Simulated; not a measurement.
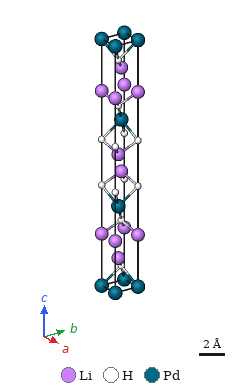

This is the input geometry for a relaxation of a crystal of Li2H2Pd (built on the NaSn2As2 type) (coarse preliminary run). Style: ball-and-stick. Shown: the conventional cell (3 times the calculation's cell), slightly off an axis. Lengths and directions refer to the drawn axes.

Case: NaSn2As2 type (R-3m, No. 166).

Level of theory: DFT PBE, scalar-relativistic, plane waves, PAW.

Input
```yaml
crystal:
  lattice:
    - [1.4712702587, 0.8494382799, 6.7530480592]
    - [-1.4712702587, 0.8494382799, 6.7530480592]
    - [0.0, -1.6988765598, 6.7530480592]
  atoms:
    - { symbol: Li, position: [0.2103, 0.2103, 0.2103] }
    - { symbol: Li, position: [0.7897, 0.7897, 0.7897] }
    - { symbol: H, position: [0.4074, 0.4074, 0.4074] }
    - { symbol: H, position: [0.5926, 0.5926, 0.5926] }
    - { symbol: Pd, position: [0.0, 0.0, 0.0] }
basis:
  ecutwfc: 420
kpoints:
  mp_grid: { grid: [6, 6, 6] }
hamiltonian:
  xc: pbe
scf:
  occupations: { method: gaussian, width: 0.1 }
  lower_state_search: "off"
output:
  forces: true
  stress: true
  eigenvalues: true
relax:
  adjacent_minimum: "off"
  f_tol: 0.04
  max_steps: 70
  cell: { stress_tol: 0.4 }
```

Command:
```bash
dft run input.yaml --threads 1 --pin off --max-ram 2560MiB --backend cpu --events-out ev --progress --plain --runs-dir out
```

Where does the relaxation end?

Answer. The largest moves relative to the cell, 0.58 Å, are those of H3 and H4. H3 goes along −c. By element the largest moves are H 0.58 Å, Li 0.41 Å. Pd stays in place. The volume changes by +5.7 %, with a = b 2.943 → 2.968 Å (+0.8 %), c 20.259 → 21.063 Å (+4.0 %). Among the contacts that change: Li1–Li2 2.452 → 3.157 Å, H3–Pd5 2.267 → 1.973 Å, Li1–H4 1.967 → 2.095 Å. The space group stays R-3m (No. 166). After 6 accepted moves (7 points after the start) the energy has fallen by 1.083 eV per cell of the calculation. The largest force component goes from 1.6 to 0.011 eV/Å. The pressure goes from −4.54 to −0.10 GPa. The SCF was repeated once at an unchanged geometry on a basis and grid sized afresh for the cell, which shifted the energy by 1.8 meV per cell of the calculation at most. Cost: 17 s on 1 thread of Arm Neoverse V1 (shared host), peak memory 0.33 GiB.

The structure at the end:

```xyz
5
Lattice="1.4838 0.8567 7.0210 -1.4838 0.8567 7.0210 0.0000 -1.7133 7.0210" Properties=species:S:1:pos:R:3 pbc="T T T"
Li    0.0000    0.0000    4.8364
Li    0.0000    0.0000   16.2265
H     0.0000    0.0000    7.9995
H     0.0000    0.0000   13.0634
Pd    0.0000   -1.7133    7.0210
```

The end point in the same view:

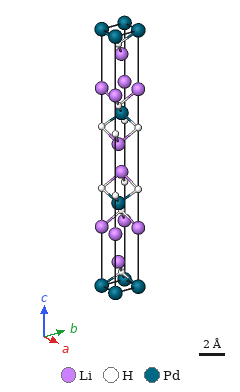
